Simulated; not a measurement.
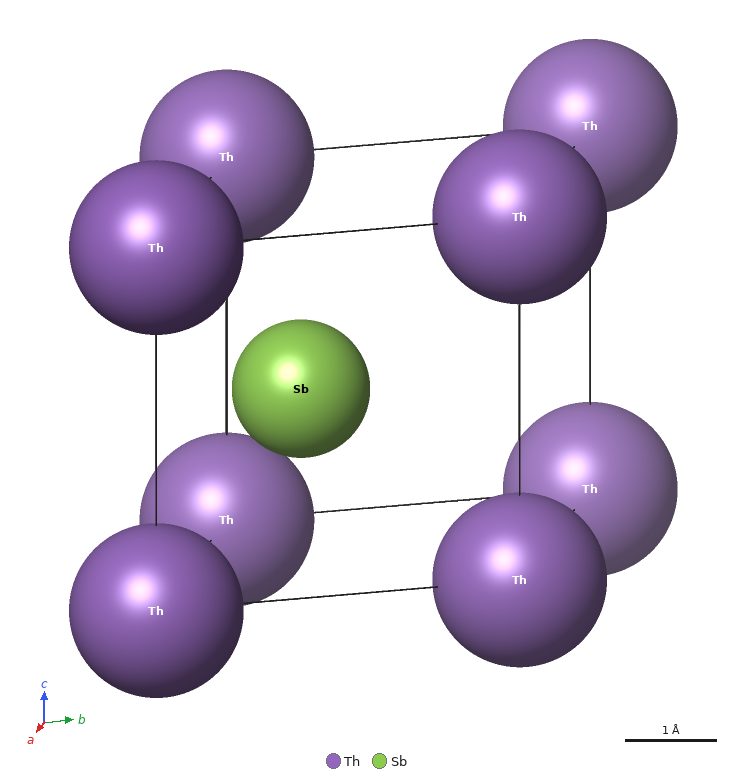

Drawn in the spheres-only manner and seen slightly off an axis. The edges of the simulation cell are marked.

```yaml
crystal:
  lattice:
    - [4.26896, 0.00000, 0.00000]
    - [-2.13448, 3.69703, 0.00000]
    - [0.00000, 0.00000, 4.14246]
  atoms:
    - { symbol: Th, position: [0.00000, 0.00000, 0.00000] }
    - { symbol: Sb, position: [0.66667, 0.33333, 0.50000] }
```

Computational set-up: unnamed code, DFT r2SCAN, scalar-relativistic, plane waves, PAW, a cutoff energy of 500 eV, k-grid 10×10×8, Gaussian smearing of 0.05 eV, no spin polarisation.

What net charge does each kind of atom have (Bader)?

Answer. Th +1.50 e; Sb -1.50 e.

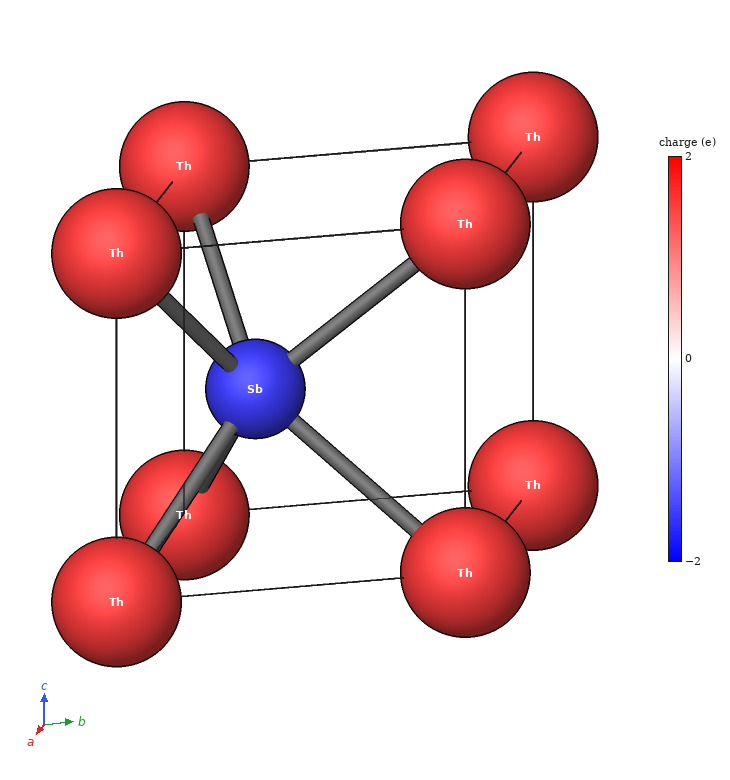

The atoms coloured by those charges.

The model was built from a structure type filled with these elements by a generator (whether the compound takes this form wasn't checked). Earlier steps of the study may have refined or changed the cell and positions. It went into a calculation with the program.

Run time: a run of the r2SCAN single point behind this (2 atoms in its input) took 43 s of wall time on 2 threads of Arm Neoverse V2, with a peak memory of 0.6 GiB. The host was shared with other jobs. The program was a development build.
